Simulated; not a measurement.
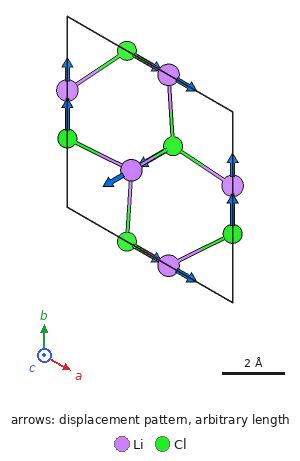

Lattice vibrations of a crystal of LiCl (a generated structure), space group P3₂21 (No. 154), at the zone centre. The optical levels lie at 71 (×2), 121, 171 (×2), 179, 240 (×2), 248, 280, 300 (×2), 324, 353 (×2) cm⁻¹. One mode is drawn. Displacements are drawn as blue arrows; their common scale and sign are arbitrary. The picture is a ball-and-stick view of the cell of the calculation, seen along the c axis.

Method: DFT PBE, scalar-relativistic, plane waves, PAW. (plane-wave cutoff 420 eV; k-point mesh 6 × 6 × 6; occupations fixed; no spin polarisation)

Frequencies are those without the non-analytic (LO–TO) term.

**Which of these frequencies is the drawn mode's?**

The level at 121 cm⁻¹. This is the A₁ mode, optical level 2 of 10, counted from below, Raman-active by symmetry. Atoms of one kind move against one another, with no net shift of any sublattice; it mainly bends the Cl–Li bonds; the kinetic energy is shared as Cl 90 %, Li 10 %.

Timing: the PBE phonon run behind this took 6.3 min of wall time on one thread of Arm Neoverse V2, with a peak memory of 1.4 GiB. Command: `dft run input.yaml --threads 1 --pin off --max-ram 2560MiB --backend cpu --events-out ev --progress --plain --runs-dir out`. The host was shared with other jobs. The program was a development build.
